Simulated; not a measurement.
# Calculations on Ge65

**1. Relaxation**

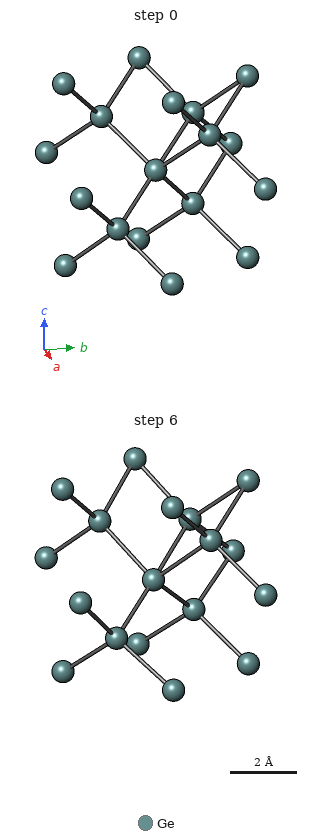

The structure of a defect cell of composition Ge65 (cell charge −1) before (top) and after (bottom) a relaxation, at one scale.

A ball-and-stick model of the atoms within 4.2 Å of the atom that moves most (axes of the cell of the calculation (origin shifted)), seen slightly off an axis.

Method: DFT, PBEsol, PAW, plane waves. Settings: plane-wave cutoff 420 eV; k-point mesh 1 × 1 × 1; mesh shifted by (0.25, 0.25, 0.25); collinear spin; atoms relaxed in a fixed cell; force threshold 0.03 eV/Å; at most 80 steps.

Question: Describe what moved and what it gained.

Answer: After 6 geometry steps the energy has fallen by 1.025 eV per cell of the calculation. The largest force component goes from 1.2 to 0.009 eV/Å. The atom that moves furthest is a Ge atom (0.19 Å roughly along [1 −1 −1]). The lattice vectors keep their values. Near-neighbour distances that change, for instance: Ge–Ge 2.453 → 2.617 Å, Ge–Ge 2.435 → 2.576 Å, Ge–Ge 2.419 → 2.545 Å, Ge–Ge 2.442 → 2.544 Å. Bond angles that change, for instance: Ge–Ge–Ge 108.4° → 114.5°, Ge–Ge–Ge 108.8° → 114.5°, Ge–Ge–Ge 107.5° → 112.9°.

Limits of the set-up: the cell is charged, on a uniform background, and energies carry no finite-size correction.

**2. Relaxation**

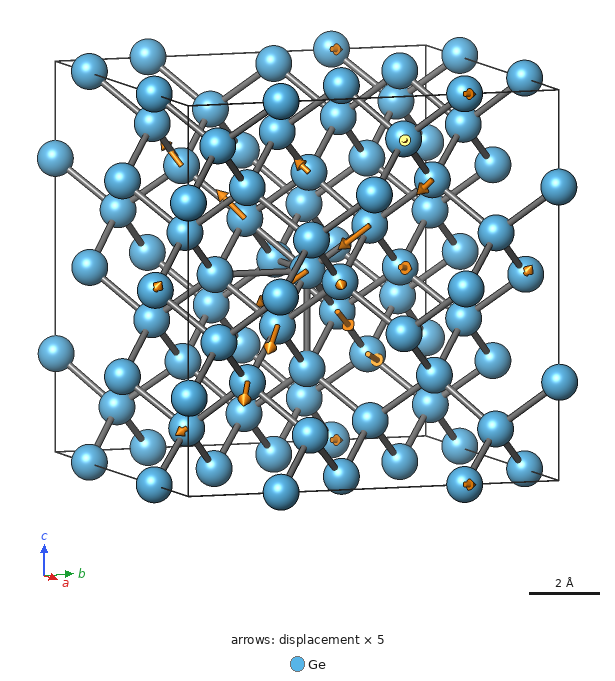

This is a relaxation of a defect cell of composition Ge₆₅ (cell charge −2). The starting structure is drawn; orange arrows show the displacements, magnified 5 times.

A ball-and-stick model of the cell of the calculation (origin shifted), seen slightly off an axis.

Level of theory: DFT, PBEsol, PAW, plane waves. Settings: plane-wave cutoff 420 eV; k-point mesh 1 × 1 × 1; mesh shifted by (0.25, 0.25, 0.25); no spin polarisation; atoms relaxed in a fixed cell; force threshold 0.03 eV/Å; at most 80 steps.

### Describe the change and its energy.

After 8 geometry steps the energy has fallen by 1.043 eV per cell of the calculation. The largest force component goes from 1.2 to 0.028 eV/Å. A Ge atom moves most: 0.40 Å along [−1 −1 −1]. The cell stays as it was. Near-neighbour distances that change, for instance: Ge–Ge 2.838 → 2.644 Å, Ge–Ge 2.453 → 2.602 Å, Ge–Ge 2.419 → 2.566 Å, Ge–Ge 2.435 → 2.581 Å. Bond angles that change, for instance: Ge–Ge–Ge 108.4° → 118.0°, Ge–Ge–Ge 71.2° → 61.8°, Ge–Ge–Ge 108.8° → 118.0°. The run took 7.2 s on 1 × NVIDIA GB200 with 8 threads of Arm Neoverse-V2, peak memory 2 GiB.

Limits of the set-up: the cell is charged, on a uniform background, and energies carry no finite-size correction.

**3. Defect**

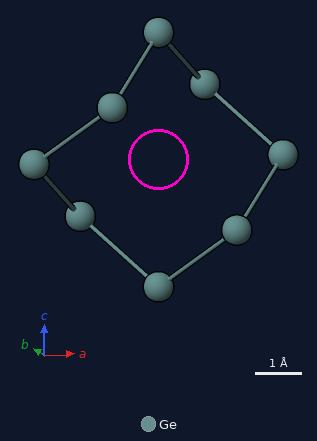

Perfect Ge. Style: ball-and-stick. Shown: the atoms within 4.6 Å of one point, in a slice 4.2 Å thick across the line of sight, slightly off an axis.

Method: DFT, PBEsol, PAW, plane waves. (plane-wave cutoff 420 eV; k-point mesh 1 × 1 × 1; mesh shifted by (0.25, 0.25, 0.25); collinear spin) Fermi-Dirac smearing of 0.01 eV. A uniform background neutralises the charged cell. The axes drawn are those of the host's conventional cell.

An extra germanium atom is put between the host's atoms (an interstitial) at the ringed place, in charge state −1. The supercell has 64 sites, and the atoms are relaxed at the host's cell.

> How do the neighbours respond?

The Ge atom starts at a place that has, in the undisturbed host, about 10 Ge at 2.45 to 2.84 Å around it and ends with 10 Ge at 2.58 to 3.00 Å. Of the host's atoms, a germanium atom moves furthest from its site, by 0.16 Å. The Ge atom itself moves about 0.13 Å from where it was put, the exact value depending on how a shift of the host is counted. The cell's net moment is 0.98 μB.

The relaxed defect, seen from the same direction:

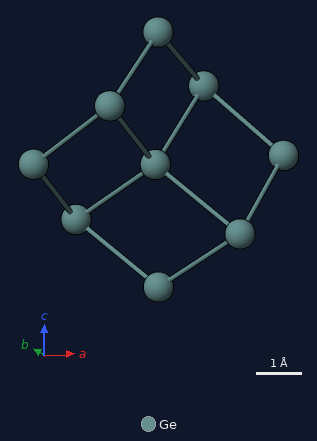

Limits of the set-up: the cell is charged, on a uniform background, and energies carry no finite-size correction.

**4. Defect**

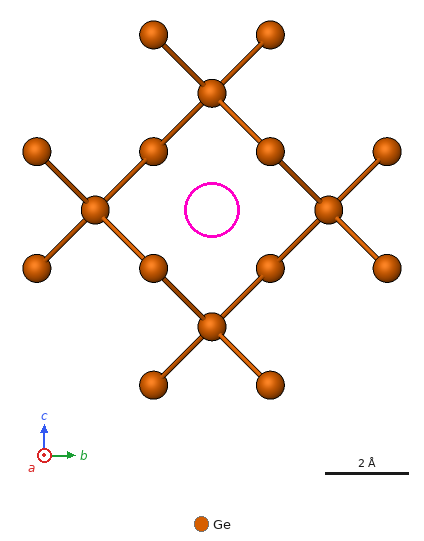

Perfect Ge. The picture is a ball-and-stick view of the atoms within 6.0 Å of one point, in a slice 5.0 Å thick across the line of sight, seen along the a axis.

Theory: DFT, PBEsol, PAW, plane waves. (plane-wave cutoff 420 eV; k-point mesh 1 × 1 × 1; mesh shifted by (0.25, 0.25, 0.25); collinear spin) Fermi-Dirac smearing of 0.01 eV. A uniform background neutralises the charged cell. The axes drawn are those of the host's conventional cell.

An extra germanium atom is put between the host's atoms (an interstitial) at the ringed place, in charge state −2. The supercell has 64 sites, and the atoms are relaxed at the host's cell.

**Predict the relaxed surroundings of the defect.**

The Ge atom starts at a place that has, in the undisturbed host, about 10 Ge at 2.45 to 2.84 Å around it and ends with 7 Ge at 2.58 to 2.64 Å. Of the host's atoms, a germanium atom moves furthest from its site, by 0.29 Å. The Ge atom itself moves about 0.42 Å from where it was put, the exact value depending on how a shift of the host is counted. The cell ends without a net magnetic moment.

The relaxed defect, seen from the same direction:

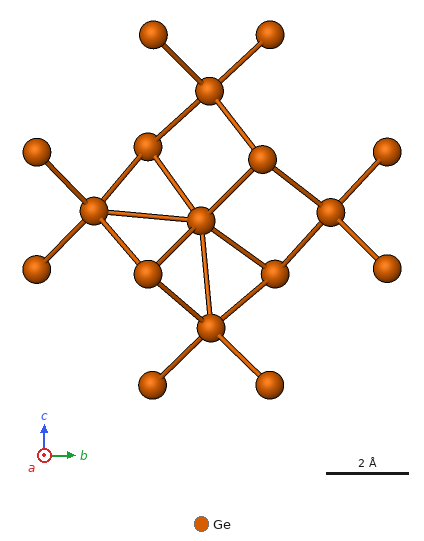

Limits of the set-up: the cell is charged, on a uniform background, and energies carry no finite-size correction.
